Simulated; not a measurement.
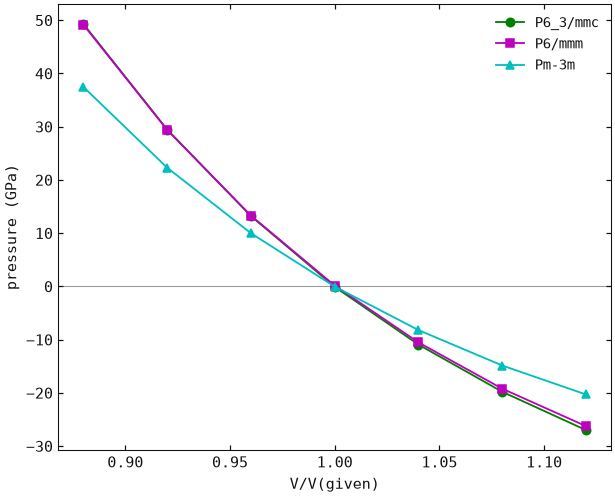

How it was computed, with an electronic-structure code: plane-wave DFT, scalar-relativistic PAW made under PBE with cores redone for the functional, no dispersion; the given relaxed cell is scaled uniformly, energy at zero smearing counts from the unscaled cell, pressure at the given Fermi-Dirac smearing is positive in compression. Level: PBEsol, no spin polarisation.

```tsv
setting	value
wave cutoff	420 eV
smearing width	0.1 eV
```

**Figure.** Pressure against V/V(given), with one curve for each structure, for W.

Settings that differ: P6_3/mmc: k mesh 15×15×4; P6/mmm: k mesh 9×9×14; Pm-3m: k mesh 14×14×14; V(given) differs: P6_3/mmc 16.03 Å³/atom, P6/mmm 16.07 Å³/atom, Pm-3m 17.77 Å³/atom.

The fitted equilibrium volumes, smallest first, are P6_3/mmc 16.01, P6/mmm 16.06, Pm-3m 17.75 Å³/atom. The fitted bulk moduli, smallest first, are Pm-3m 226, P6/mmm 296, P6_3/mmc 300 GPa. For P6_3/mmc, the pressure falls from 49.27 GPa at V/V(given) 0.88 to −27.01 GPa at 1.12, and changes sign near 1.00. For P6/mmm, the pressure falls from 49.13 GPa at V/V(given) 0.88 to −26.27 GPa at 1.12, and changes sign near 1.00. For Pm-3m, the pressure falls from 37.45 GPa at V/V(given) 0.88 to −20.32 GPa at 1.12, and changes sign near 1.00.

One of the inputs:
```
crystal:
  lattice:
    - [4.5788619373, 0.0, 0.0]
    - [-2.2894309686, 3.9654107581, 0.0]
    - [0.0, 0.0, 2.5484211086]
  atoms:
    - { symbol: W, position: [1.0, 1.0, 0.0] }
    - { symbol: W, position: [0.3333333333, 0.6666666667, 0.5] }
    - { symbol: W, position: [0.6666666667, 0.3333333333, 0.5] }
hamiltonian:
  xc: pbesol
  pseudopotentials:
    kind: paw
    paw:
      W: "pseudopotentials/W.paw"
basis:
  ecutwfc: 420
  fft_grid_basis: typed
kpoints:
  mp_grid: { grid: [9, 9, 14], shift: [0, 0, 0] }
magnetization:
  spin_polarized: false
scf:
  occupations: { method: fermi_dirac, width: 0.1 }
  lower_state_search: "off"
output:
  stress: true
  write_density: true
  write_potential: true
  elf: true
  volumetric_format: npy
```

Run times: 21 timed runs behind this (PBEsol equation of state) needed 0.8 to 3.8 s of wall time each (median 2 s), on 2 threads of various Arm Neoverse and Intel Xeon processors. The hosts were shared, so the times are rough. The program was a development build.
